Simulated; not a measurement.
Single-point calculation of Ge

Ge (2 atoms in the cell), computed with DFT, PBE, plane waves, PAW, no spin polarisation.

The structure was built on a prototype by a generator. The geometry comes from this level: r2SCAN (a point of a series of strains). It belongs to a series of runs on one base structure; here: uniaxial_x strain +2.0%. Figures and captions count atoms from 1; the log counts them from 0 in places.

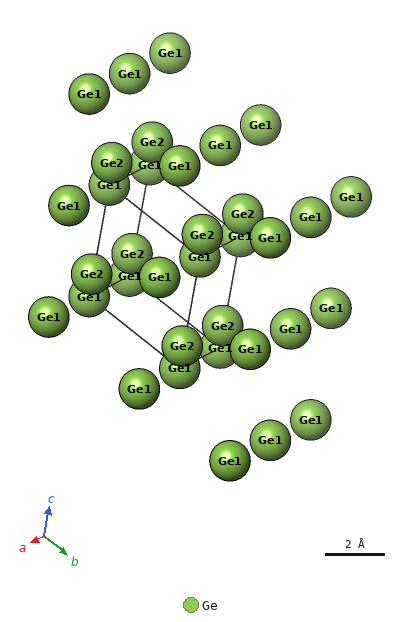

The input geometry (spheres-only view of the reduced cell, repeated 2 × 2 × 2, seen slightly off an axis; atoms are numbered from 1 in the order of the input).

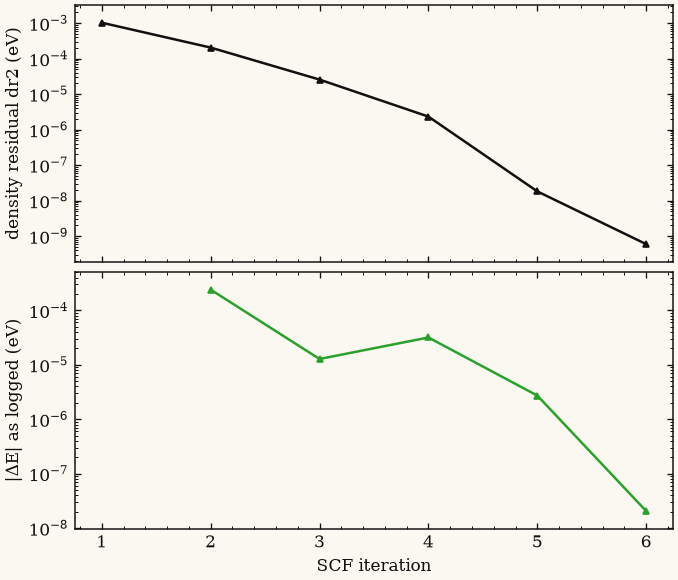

Convergence of the self-consistent field: density residual dr2 and size of the energy change against the SCF iteration. The residual falls at every step.

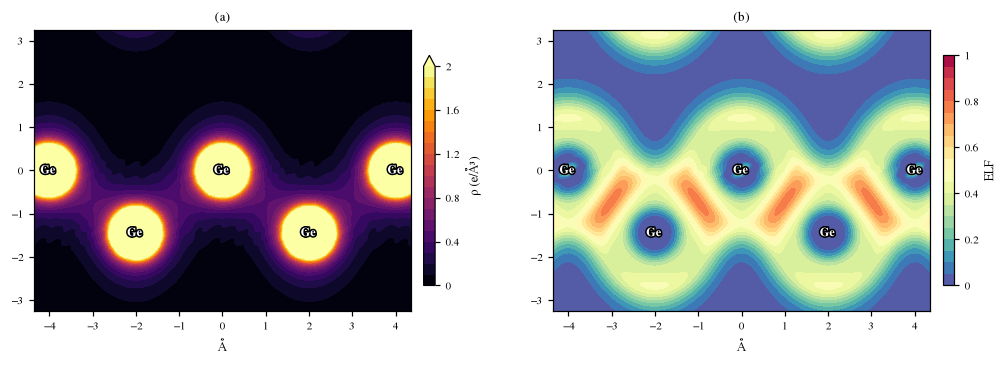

(a) valence electron density; (b) electron localisation function on the (010) plane of the conventional cell. Atoms in the plane: Ge. Away from the nuclei the density in this plane falls to 0.02 e/Å³ at its lowest. In a PAW calculation such maps are meaningful between the atoms, not at the nuclei.

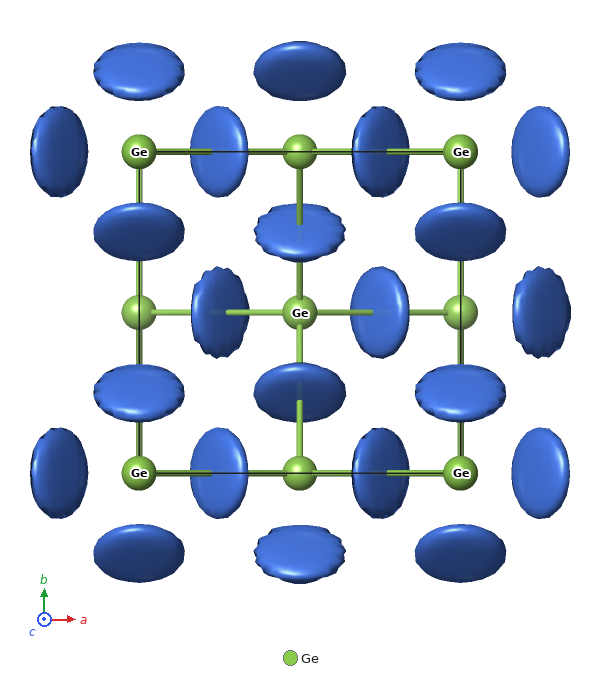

Isosurface of the electron localisation function at 0.7 (blue), seen along the c axis. Only the valence region is drawn (cores and ρ < 0.01 e/Å³ removed). Sticks mark near contacts. The outline is the cell set on symmetry axes.

The input and output of the run follow.

**The input**
```yaml
crystal:
  lattice:
    - [0.0, 2.8368735121, 2.8368735121]
    - [2.8936109824, 0.0, 2.8368735121]
    - [2.8936109824, 2.8368735121, 0.0]
  atoms:
    - { symbol: Ge, position: [0.0, 0.0, 0.0] }
    - { symbol: Ge, position: [0.25, 0.25, 0.25] }
kpoints:
  mp_grid: { grid: [8, 8, 8] }
  band_path:
    path:
      - [0.0, 0.0, 0.0]
      - [0.5, 0.0, 0.5]
      - [0.625, 0.25, 0.625]
      - [0.375, 0.375, 0.75]
      - [0.5, 0.5, 0.5]
      - [0.5, 0.25, 0.75]
      - [0.0, -0.010417, -0.010417]
    npoints: 1
hamiltonian:
  xc: pbe
scf:
  occupations: { method: fermi_dirac, width: 0.02 }
  n_extra_bands: 4
output:
  forces: true
  stress: true
  eigenvalues: true
  write_density: true
  write_potential: true
  elf: true
  volumetric_format: npy
```

Launched with:
```bash
dft run input.yaml --threads 4 --pin off --max-ram 4608MiB --backend cpu --events-out ev --progress --plain --runs-dir out
```

**What the program printed**
```
scf.n_extra_bands = 4 over 14 filled bands (N_el = 28.0): the run solves 18 bands
Engine: dft, aarch64-unknown-linux-gnu
Pseudopotentials: kind: paw
Pseudopotential: Ge, paw, valence charge 14, recommended cutoff 420 eV (normal), Ge.paw
Functional definition: PBE
  parameter kappa = 0.804
  parameter beta = 0.06672455060314922
  exchange = pbe_x(kappa = kappa, mu = beta*pi^2/3)
  correlation = pbe_c(beta = beta)
Crystal: 2 atoms, lattice volume = 46.575 Å³
Basis set: ecut = 420 eV, 909 PW (Γ), exchange–correlation on 54×60×60 points (8 copies of the dense FFT grid, shifted against one another)
Bands: 18, of which v1, the nominal top of the filled ones, is band 14 counted from 1 (13 counted from 0)
Symmetry: 16 space group operations
Space group: I41/amd (ITA 141), of the structure as read, at distance tolerance 3.6e-5 Å
k-points: 59 of 512
Non-local potential: Ge, projectors of the file, l = 0: 2, l = 1: 2, l = 2: 3, l = 3: 1
PAW form: soft (Blöchl's): semilocal exchange-correlation on the pseudo side does not see the compensation charge
PAW one-centre angular grid: Ge, 590 points (default); XC on 64 Gauss nodes
Initial density: superposition of atomic densities (neutral atoms: chi_scale 0, normalization atom), corrected by the library's trained network
Initial wavefunctions: pseudopotential atomic-orbital guess
Functional: x = pbe(κ = 0.804, μ = 0.2195149727645171), c = pbe(β = 0.06672455060314922)
SCF iter   1: F=—  HF=-8589.948680 eV  |F-HF|=—  |Δ(HF+E_count)|=         —  Δρ=1.42e-3  dr2=1.03e-3  ethr=1.77e-3  ⟨swp⟩=6.0  Hψ=4935  notcnv=0
preconditioner: auto → none  [insulator: Δε(μ)=0.154 eV  Ē_g=23.333 eV  σ=0.020 eV  W_gap=0.64  n_scr=14 (ndim 8)  ℏωp=28.8 eV  f_vac=0.084  D(μ)=0.14/eV (n_scr^D=0)  ε∞_Penn≈2.5]
SCF iter   2: F=—  HF=-8589.948439 eV  |F-HF|=—  |Δ(HF+E_count)|=   2.41e-4  Δρ=8.15e-4  dr2=2.05e-4  ethr=3.67e-6  ⟨swp⟩=2.0  Hψ=2518  notcnv=0
SCF iter   3: F=—  HF=-8589.948452 eV  |F-HF|=—  |Δ(HF+E_count)|=   1.28e-5  Δρ=2.69e-4  dr2=2.57e-5  ethr=7.32e-7  ⟨swp⟩=2.0  Hψ=1889  notcnv=0
SCF iter   4: F=—  HF=-8589.948484 eV  |F-HF|=—  |Δ(HF+E_count)|=   3.18e-5  Δρ=7.76e-5  dr2=2.33e-6  ethr=9.18e-8  ⟨swp⟩=2.0  Hψ=1301  notcnv=0
iter 5 did not close the SCF: its close was put off for the readings that it lacked (scf_convergence_deferred on its scf_iter line)
SCF iter   5: F=-8589.948487 eV  HF=-8589.948487 eV  |F-HF|=9.46e-10  |Δ(HF+E_count)|=   2.72e-6  Δρ=8.37e-6  dr2=1.82e-8  ethr=8.32e-9  ⟨swp⟩=2.0  Hψ=1891  notcnv=0
SCF iter   6: F=-8589.948487 eV  HF=-8589.948487 eV  |F-HF|=1.12e-9  |Δ(HF+E_count)|=   2.05e-8  Δρ=1.62e-6  dr2=5.94e-10  ethr=6.50e-11  ⟨swp⟩=5.0  Hψ=5834  notcnv=0
SCF 1 converged in 6 iterations: F = -8589.948487 eV  dr2 = 5.94e-10
  greatest PAW one-centre occupation: 0.998 electrons in one spin orbital (limit 2), on the Ge atom at site 1 (counted from 0), in its partial waves of l = 2
NSCF: frozen V_eff on 7 k-points
SCF converged after 6 iterations
Free energy (F): -8589.948487 eV
Harris-Foulkes:  -8589.948487 eV  (|F-HF|=1.12e-9)
Internal energy: -8589.948301 eV  (E = F + TS)
E sigma→0 (E₀):  -8589.948394 eV
Entropy (-TS):   -0.000185 eV (-0.093 meV/atom)
Fermi energy:    8.248267 eV
--- Per-component energies (eV) ---
  E_band       = -307.265073
  E_kinetic    = 222.454160
  E_local      = -4981.140307  (includes V_loc(G=0)·N_el)
  E_nonlocal   = 836.804857
  E_hartree    = 2184.551531
  E_xc         = -150.921404
  E_vxc        = -128.919694  (∫ρ·V_xc dr)
  E_paw        = -4039.576195  (= ΣΔE_a)
  E_vpaw       = -625.569431  (= ΣTr[D̂ρ^β])
  E_aug_tail   = 0.000638  (compensation charges beyond the density's cutoff)
  E_ewald      = -2662.121582
  E_smearing   = -0.000185  (= −TS)
  E_closure    = -0.000000  (closes the sum)
  Σ components = -8589.948487   (vs F -8589.948487, Δ=0.00e0)
--- Forces (eV/Å), atoms counted from 1 ---
  atom   1  Ge    -0.00000000     0.00000000     0.00000000
  atom   2  Ge     0.00000000     0.00000000     0.00000000
  max |Σ_I F_I| component: 2.78e-17 eV/Å
--- Stress (GPa, compression-positive) ---
        0.723008       0.000000       0.000000
        0.000000       2.107934      -0.000000
        0.000000       0.000000       2.107934
  P = ⅓ Tr σ = 1.6463 GPa (16.463 kbar)
--- Band table (eV; the first three rows and the last of 59) ---
  k-point 0: bands = ["-16.5542", "-16.5542", "-16.5500", "-16.5200", "-16.5187", "-16.3280", "-16.3200", "-16.3200", "-16.3149", "-16.3096", "-4.3516", "7.9805", "8.1068", "8.2606", "8.2606", "10.7155", "10.7155", "10.8113"]
  k-point 1: bands = ["-16.5617", "-16.5591", "-16.5503", "-16.5091", "-16.5085", "-16.3361", "-16.3348", "-16.3242", "-16.3019", "-16.3017", "-4.1664", "5.8100", "7.8307", "7.9434", "9.1199", "11.1556", "11.1930", "11.6217"]
  k-point 2: bands = ["-16.5715", "-16.5679", "-16.5448", "-16.4928", "-16.4928", "-16.3489", "-16.3478", "-16.3312", "-16.2937", "-16.2904", "-3.6296", "3.5256", "7.2862", "7.4263", "8.7811", "11.7913", "11.8089", "13.6813"]
  k-point 58: bands = ["-16.5958", "-16.5958", "-16.4600", "-16.4600", "-16.4215", "-16.4215", "-16.3940", "-16.3940", "-16.2632", "-16.2632", "-0.4588", "-0.4588", "4.4403", "4.4403", "12.2505", "12.2505", "12.7671", "12.7671"]
```

**File bands.tsv**
```
# k_distance	band_0	band_1	band_2	band_3	band_4	band_5	band_6	band_7	band_8	band_9	band_10	band_11	band_12	band_13	band_14	band_15	band_16	band_17
# fermi_ev = 8.248267
# lock_threshold_ev = 1e-6
# [0, 0, 0] at k_distance = 0.000000
# [0.5, 0, 0.5] at k_distance = 1.107414
# [0.625, 0.25, 0.625] at k_distance = 1.495124
# [0.375, 0.375, 0.75] at k_distance = 2.164438
# [0.5, 0.5, 0.5] at k_distance = 2.840390
# [0.5, 0.25, 0.75] at k_distance = 3.623450
# [0, -0.010417, -0.010417] at k_distance = 4.866881
# levels_relative_to = fermi_ev
# free_energy_ev = -8589.948487
# largest_residual_norms_ev = 5.589e-4 5.795e-4 4.361e-4 4.796e-4 4.694e-4 6.341e-4 4.370e-4 4.857e-4 4.464e-4 4.712e-4 4.627e-4 5.808e-4 5.149e-4 4.641e-4 1.382e-3 1.387e-3 1.538e-3 1.766e-3
0.000000	-24.802441	-24.802441	-24.798290	-24.768224	-24.767007	-24.576271	-24.568309	-24.568309	-24.563212	-24.557832	-12.599850	-0.267728	-0.141509	0.012301	0.012301	2.467239	2.467239	2.563046
1.107414	-24.831183	-24.831183	-24.750586	-24.750586	-24.660850	-24.660850	-24.610257	-24.610257	-24.522867	-24.522867	-8.789416	-8.789416	-3.059159	-3.059159	0.695687	0.695687	9.219861	9.219861
1.495124	-24.848016	-24.832231	-24.748703	-24.693970	-24.672083	-24.662046	-24.653949	-24.611184	-24.522176	-24.507582	-9.276102	-8.214994	-4.223164	-2.634425	1.081431	3.902957	6.994551	7.147643
2.164438	-24.848016	-24.832231	-24.748703	-24.693970	-24.672083	-24.662046	-24.653949	-24.611184	-24.522176	-24.507582	-9.276102	-8.214994	-4.223164	-2.634425	1.081431	3.902957	6.994551	7.147643
2.840390	-24.826404	-24.821426	-24.784676	-24.728887	-24.728081	-24.606600	-24.603933	-24.589161	-24.537007	-24.530562	-10.578197	-7.508768	-1.488517	-1.313420	0.050394	3.636472	3.744395	7.077109
3.623450	-24.844065	-24.844065	-24.708242	-24.708242	-24.669772	-24.669772	-24.642244	-24.642244	-24.511423	-24.511423	-8.707069	-8.707069	-3.807947	-3.807947	4.002190	4.002190	4.518799	4.518799
4.866881	-24.802484	-24.802484	-24.798424	-24.767985	-24.766950	-24.576681	-24.568247	-24.568247	-24.563264	-24.557547	-12.598159	-0.410966	0.001176	0.003510	0.003510	2.478288	2.478288	2.557351
```

**File rho_z.tsv**
```
# z_ang	rho[e/angstrom^3]
# format = dft-planar-average/11
# lattice	0.000000000	2.836873512	2.836873512
# lattice	2.893610982	0.000000000	2.836873512
# lattice	2.893610982	2.836873512	0.000000000
# sites	2
# site	32	0.000000000	0.000000000	0.000000000
# site	32	1.446805491	1.418436756	1.418436756
0.000000	1.442388e0
0.135075	1.335813e0
0.270151	1.063909e0
0.405226	8.344626e-1
0.540302	7.824061e-1
0.675377	9.326459e-1
0.810453	1.207322e0
0.945528	1.421353e0
1.080603	1.390468e0
1.215679	1.109777e0
1.350754	7.497411e-1
1.485830	4.672200e-1
1.620905	2.988070e-1
1.755981	2.096943e-1
1.891056	1.613461e-1
2.026132	1.330139e-1
2.161207	1.159820e-1
2.296282	1.055588e-1
2.431358	1.000225e-1
2.566433	9.896022e-2
2.701509	1.022042e-1
2.836584	1.101180e-1
2.971660	1.234425e-1
3.106735	1.453710e-1
3.241810	1.821363e-1
3.376886	2.471152e-1
3.511961	3.702674e-1
3.647037	5.937996e-1
3.782112	9.273288e-1
3.917188	1.272868e0
```

**File v_z.tsv**
```
# z_ang	v_es[eV]	v_tot[eV]
# format = dft-planar-average/11
# xc	pbe
# density_cutoff_ev	1680
# datasets	Ge=:simpson_from_first_knot:soft
# lattice	0.000000000	2.836873512	2.836873512
# lattice	2.893610982	0.000000000	2.836873512
# lattice	2.893610982	2.836873512	0.000000000
# sites	2
# site	32	0.000000000	0.000000000	0.000000000
# site	32	1.446805491	1.418436756	1.418436756
0.000000	5.138284e-1	-1.050671e1
0.135075	-3.049015e-1	-1.160385e1
0.270151	-9.028178e-1	-1.240618e1
0.405226	-1.224933e0	-1.286358e1
0.540302	-1.286834e0	-1.295654e1
0.675377	-1.098201e0	-1.267935e1
0.810453	-6.372076e-1	-1.204644e1
0.945528	8.404012e-2	-1.108614e1
1.080603	9.665316e-1	-9.882686e0
1.215679	1.892622e0	-8.552808e0
1.350754	2.851134e0	-7.118378e0
1.485830	3.883518e0	-5.544818e0
1.620905	4.983633e0	-3.857358e0
1.755981	6.137603e0	-2.131732e0
1.891056	7.313080e0	-4.670129e-1
2.026132	8.408263e0	1.022342e0
2.161207	9.267807e0	2.183719e0
2.296282	9.810759e0	2.929390e0
2.431358	1.008605e1	3.316582e0
2.566433	1.014040e1	3.394042e0
2.701509	9.977316e0	3.162651e0
2.836584	9.577708e0	2.607149e0
2.971660	8.876103e0	1.653252e0
3.106735	7.880220e0	3.084784e-1
3.241810	6.727037e0	-1.285332e0
3.376886	5.554738e0	-2.993351e0
3.511961	4.426235e0	-4.711400e0
3.647037	3.357557e0	-6.349081e0
3.782112	2.364464e0	-7.851493e0
3.917188	1.427922e0	-9.229078e0
```

**Key numbers**

```json
{"quantity": "outcome", "value": "converged"}
{"quantity": "space group (tolerance 0.01 Å)", "value": "I4₁/amd (141)"}
{"quantity": "electrons treated", "value": "28"}
{"quantity": "free energy", "value": "−8589.9485 eV"}
{"quantity": "Fermi energy", "value": "8.248 eV"}
{"quantity": "band gap", "value": "none (metallic)"}
{"quantity": "pressure", "value": "1.65 GPa"}
{"quantity": "largest force (length of the vector)", "value": "under 0.001 eV/Å"}
{"quantity": "hardware", "value": "4 threads of Arm Neoverse V1, 24 GiB of memory available, shared host"}
{"quantity": "wall time", "value": "1.1 s (CPU time 3.8 s)"}
{"quantity": "peak memory", "value": "0.35 GiB"}
```
